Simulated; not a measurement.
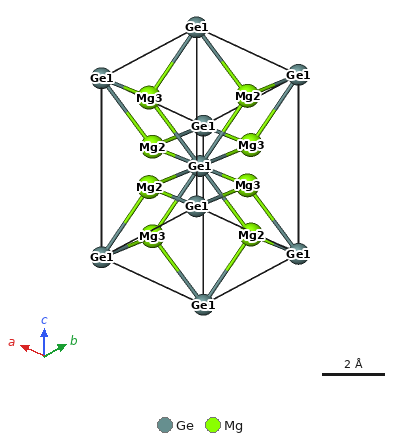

The input geometry of run 1 (ball-and-stick view of the cell 2 times as large as that of the calculation, set on its symmetry axes, seen at an oblique angle; atoms are numbered from 1 in the order of the input). Near neighbours in the crystal (not all of them lie inside the picture): Ge has 8 Mg at 2.80 Å; Mg has 4 Ge at 2.80 Å.

# What a change does: band-structure calculation on Mg₂Ge

System: Mg₂Ge (3 atoms in the cell).
Method of run 1: DFT, r2SCAN, plane waves, PAW, no spin polarisation.

The structure was built on a prototype by a generator. The geometry comes from this level: r2SCAN (a point of a series of strains). Text and figures count atoms from 1; the logs count them from 0 in places.

## Input file, run 1
```yaml
crystal:
  lattice:
    - [0.0, 3.1831012372, 3.1831012372]
    - [3.3381182674, 0.0, 3.1831012372]
    - [3.3381182674, 3.1831012372, 0.0]
  atoms:
    - { symbol: Ge, position: [0.0, 0.0, 0.0] }
    - { symbol: Mg, position: [0.25, 0.25, 0.25] }
    - { symbol: Mg, position: [0.75, 0.75, 0.75] }
kpoints:
  mp_grid: { grid: [8, 8, 8] }
  band_path:
    path:
      - [0.0, 0.0, 0.0]
      - [0.5, 0.0, 0.5]
      - [0.625, 0.25, 0.625]
      - [0.375, 0.375, 0.75]
      - [0.5, 0.5, 0.5]
      - [0.5, 0.25, 0.75]
    npoints: 1
hamiltonian:
  xc: r2scan
scf:
  occupations: { method: fermi_dirac, width: 0.02 }
  n_extra_bands: 4
output:
  forces: true
  stress: true
  eigenvalues: true
```

Launched with:
```bash
dft run input.yaml --threads 4 --pin off --max-ram 3686MiB --backend cpu --events-out ev --progress --plain --runs-dir out
```

Hardware: 4 threads of Arm Neoverse V2, 24 GiB of memory available, shared host.

## Output, shortened to warnings, some set-up lines, iterations and results (run 1)
```
Basis set: ecut = 500 eV, 1737 PW (Γ), exchange–correlation on 144×144×144 points (64 copies of the dense FFT grid, shifted against one another)
Symmetry: 16 space group operations
k-points: 59 of 512
Initial density: superposition of atomic densities (neutral atoms: chi_scale 0, normalization atom), corrected by the library's trained network
[...]
SCF iter   1: F=—  HF=-8156.695860 eV  |F-HF|=—  |Δ(HF+E_count)|=         —  Δρ=6.61e-3  dr2=1.17e-2  dr2_τ=3.55e-3  ethr=1.77e-3  ⟨swp⟩=6.1  Hψ=5943  notcnv=0
SCF iter   2: F=—  HF=-8156.716645 eV  |F-HF|=—  |Δ(HF+E_count)|=   2.08e-2  Δρ=1.93e-3  dr2=1.43e-3  dr2_τ=5.50e-5  ethr=3.43e-5  ⟨swp⟩=3.0  Hψ=3138  notcnv=0
SCF iter   3: F=—  HF=-8156.716995 eV  |F-HF|=—  |Δ(HF+E_count)|=   3.50e-4  Δρ=5.85e-4  dr2=1.90e-4  dr2_τ=5.15e-6  ethr=4.21e-6  ⟨swp⟩=2.0  Hψ=2478  notcnv=0
SCF iter   4: F=—  HF=-8156.717060 eV  |F-HF|=—  |Δ(HF+E_count)|=   6.49e-5  Δρ=1.30e-4  dr2=1.60e-5  dr2_τ=1.52e-7  ethr=5.60e-7  ⟨swp⟩=2.0  Hψ=1774  notcnv=0
SCF iter   5: F=—  HF=-8156.717059 eV  |F-HF|=—  |Δ(HF+E_count)|=   1.38e-6  Δρ=3.43e-5  dr2=7.91e-7  dr2_τ=8.41e-9  ethr=4.71e-8  ⟨swp⟩=2.0  Hψ=1770  notcnv=0
SCF iter   6: F=-8156.717059 eV  HF=-8156.717059 eV  |F-HF|=3.67e-8  |Δ(HF+E_count)|=   3.87e-7  Δρ=6.46e-6  dr2=1.66e-8  dr2_τ=5.77e-10  ethr=2.94e-10  ⟨swp⟩=6.1  Hψ=5207  …
SCF 1 converged in 6 iterations: F = -8156.717059 eV  dr2 = 1.66e-8
NSCF: frozen V_eff on 6 k-points
SCF converged after 6 iterations
Free energy (F): -8156.717059 eV
Harris-Foulkes:  -8156.717059 eV  (|F-HF|=3.67e-8)
Internal energy: -8156.717058 eV  (E = F + TS)
E sigma→0 (E₀):  -8156.717059 eV
Entropy (-TS):   -0.000001 eV (-0.000 meV/atom)
Fermi energy:    6.656882 eV
--- Per-component energies (eV) ---
  E_band       = -902.060695
  E_kinetic    = 261.105508
  E_local      = -5804.054225  (includes V_loc(G=0)·N_el)
  E_nonlocal   = 611.072497
  E_hartree    = 2290.200173
  E_xc         = -123.058259
  E_vxc        = -146.102707  (∫ρ·V_xc dr)
  E_paw        = -2627.001935  (= ΣΔE_a)
  E_vpaw       = -413.373344  (= ΣTr[D̂ρ^β])
  E_aug_tail   = 0.000014  (compensation charges beyond the density's cutoff)
  E_vtau       = 8.893969  (kinetic-family band-sum trace: ∫τ·v_τ [+ j·A + Jᵃ·Aᵃ] dr)
  E_ewald      = -2763.842650
  E_core_change = -1.138182  (= ΣΔE_core)
  E_smearing   = -0.000001  (= −TS)
  E_closure    = 0.000000  (closes the sum)
  Σ components = -8156.717059   (vs F -8156.717059, Δ=0.00e0)
--- Forces (eV/Å), atoms counted from 1 ---
  atom   1  Ge     0.00000000     0.00000000     0.00000000
  atom   2  Mg     0.00000000    -0.00000000    -0.00000000
  atom   3  Mg     0.00000000     0.00000000     0.00000000
  max |Σ_I F_I| component: 2.78e-17 eV/Å
--- Stress (GPa, compression-positive) ---
       -5.467933       0.000000       0.000000
        0.000000      -0.815194      -0.000000
        0.000000      -0.000000      -0.815194
  P = ⅓ Tr σ = -2.3661 GPa (-23.661 kbar)
```

For run 2 the input was changed thus:
```diff
-  xc: r2scan
+  xc: pbe
```

Predict how the results change.

The total energies belong to different methods, so their difference says nothing on which is more stable or more accurate. The gap on the mesh goes from 0.32 to 0.04 eV. The pressure goes from −2.37 to −1.01 GPa. The functional changes from r2SCAN to PBE. The SCF takes 8 iterations against 6. The default cutoff goes from 500 to 420 eV with the change. The plane waves at Γ go from 1737 to 1339.

## Output, shortened to warnings, some set-up lines, iterations and results (run 2)
```
Basis set: ecut = 420 eV, 1339 PW (Γ), exchange–correlation on 64×64×64 points (8 copies of the dense FFT grid, shifted against one another)
Symmetry: 16 space group operations
k-points: 59 of 512
Initial density: superposition of atomic densities (neutral atoms: chi_scale 0, normalization atom), corrected by the library's trained network
[...]
SCF iter   1: F=—  HF=-8143.387963 eV  |F-HF|=—  |Δ(HF+E_count)|=         —  Δρ=4.13e-3  dr2=3.08e-2  ethr=1.77e-3  ⟨swp⟩=6.1  Hψ=5477  notcnv=0
SCF iter   2: F=—  HF=-8143.382534 eV  |F-HF|=—  |Δ(HF+E_count)|=   5.43e-3  Δρ=2.80e-3  dr2=1.44e-2  ethr=9.06e-5  ⟨swp⟩=2.0  Hψ=1957  notcnv=0
SCF iter   3: F=—  HF=-8143.379469 eV  |F-HF|=—  |Δ(HF+E_count)|=   3.07e-3  Δρ=6.58e-4  dr2=5.32e-4  ethr=4.23e-5  ⟨swp⟩=2.2  Hψ=1719  notcnv=0
SCF iter   4: F=—  HF=-8143.379688 eV  |F-HF|=—  |Δ(HF+E_count)|=   2.19e-4  Δρ=3.59e-4  dr2=1.92e-4  ethr=1.56e-6  ⟨swp⟩=2.2  Hψ=1940  notcnv=0
SCF iter   5: F=—  HF=-8143.379851 eV  |F-HF|=—  |Δ(HF+E_count)|=   1.63e-4  Δρ=1.21e-4  dr2=1.71e-5  ethr=5.64e-7  ⟨swp⟩=2.0  Hψ=1532  notcnv=0
SCF iter   6: F=—  HF=-8143.379857 eV  |F-HF|=—  |Δ(HF+E_count)|=   5.85e-6  Δρ=6.46e-5  dr2=3.13e-6  ethr=5.04e-8  ⟨swp⟩=2.0  Hψ=1771  notcnv=0
SCF iter   7: F=—  HF=-8143.379857 eV  |F-HF|=—  |Δ(HF+E_count)|=   3.76e-7  Δρ=2.51e-5  dr2=3.76e-7  ethr=9.22e-9  ⟨swp⟩=2.0  Hψ=1779  notcnv=0
SCF iter   8: F=-8143.379857 eV  HF=-8143.379857 eV  |F-HF|=4.35e-9  |Δ(HF+E_count)|=   2.18e-7  Δρ=6.12e-6  dr2=3.13e-8  ethr=2.94e-10  ⟨swp⟩=5.1  Hψ=5045  notcnv=0
SCF 1 converged in 8 iterations: F = -8143.379857 eV  dr2 = 3.13e-8
NSCF: frozen V_eff on 6 k-points
SCF converged after 8 iterations
Free energy (F): -8143.379857 eV
Harris-Foulkes:  -8143.379857 eV  (|F-HF|=4.35e-9)
Internal energy: -8143.379667 eV  (E = F + TS)
E sigma→0 (E₀):  -8143.379762 eV
Entropy (-TS):   -0.000190 eV (-0.063 meV/atom)
Fermi energy:    6.637739 eV
--- Per-component energies (eV) ---
  E_band       = -865.516015
  E_kinetic    = 262.225325
  E_local      = -5797.393880  (includes V_loc(G=0)·N_el)
  E_nonlocal   = 609.104618
  E_hartree    = 2284.777507
  E_xc         = -133.224536
  E_vxc        = -139.048834  (∫ρ·V_xc dr)
  E_paw        = -2605.026349  (= ΣΔE_a)
  E_vpaw       = -369.967823  (= ΣTr[D̂ρ^β])
  E_aug_tail   = 0.000298  (compensation charges beyond the density's cutoff)
  E_ewald      = -2763.842650
  E_smearing   = -0.000190  (= −TS)
  E_closure    = -0.000000  (closes the sum)
  Σ components = -8143.379857   (vs F -8143.379857, Δ=0.00e0)
--- Forces (eV/Å), atoms counted from 1 ---
  atom   1  Ge     0.00000000    -0.00000000     0.00000000
  atom   2  Mg     0.00000000     0.00000000    -0.00000000
  atom   3  Mg     0.00000000     0.00000000     0.00000000
  max |Σ_I F_I| component: 1.97e-30 eV/Å
--- Stress (GPa, compression-positive) ---
       -3.712732       0.000000       0.000000
        0.000000       0.338246       0.000000
        0.000000      -0.000000       0.338246
  P = ⅓ Tr σ = -1.0121 GPa (-10.121 kbar)
```

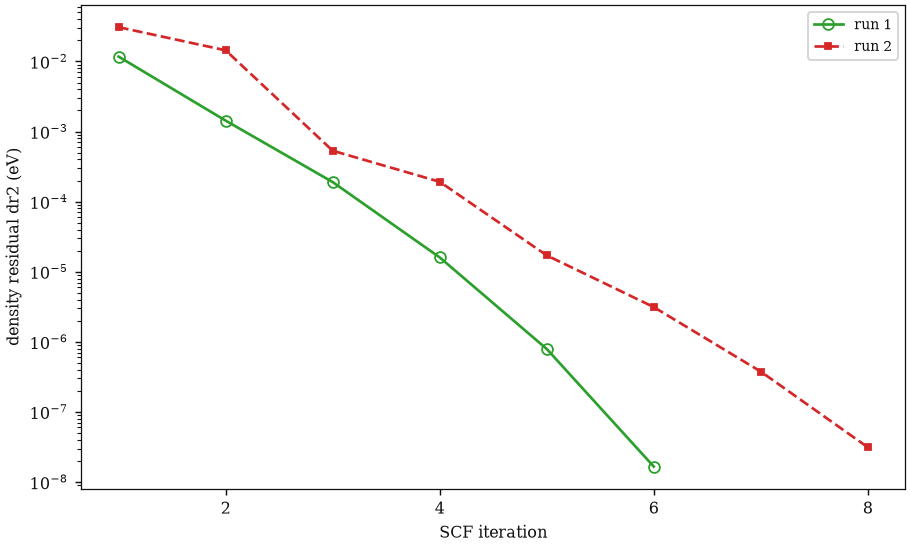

Convergence of the two runs: density residual dr2 against the SCF iteration. Run 1 takes 6 iterations in all, and run 2 takes 8.

## The two runs side by side

```tsv
quantity	run 1	run 2
outcome	converged	converged
free energy per atom (eV)	−2718.9057	−2714.4600
gap on the mesh (eV)	0.32	0.04
pressure (GPa)	−2.37	−1.01
largest force (eV/Å)	0.000	0.000
SCF iterations	6	8
irreducible k-points	59	59
plane waves at Γ	1737	1339
wall time (shared host)	2.9 s	1.3 s
```
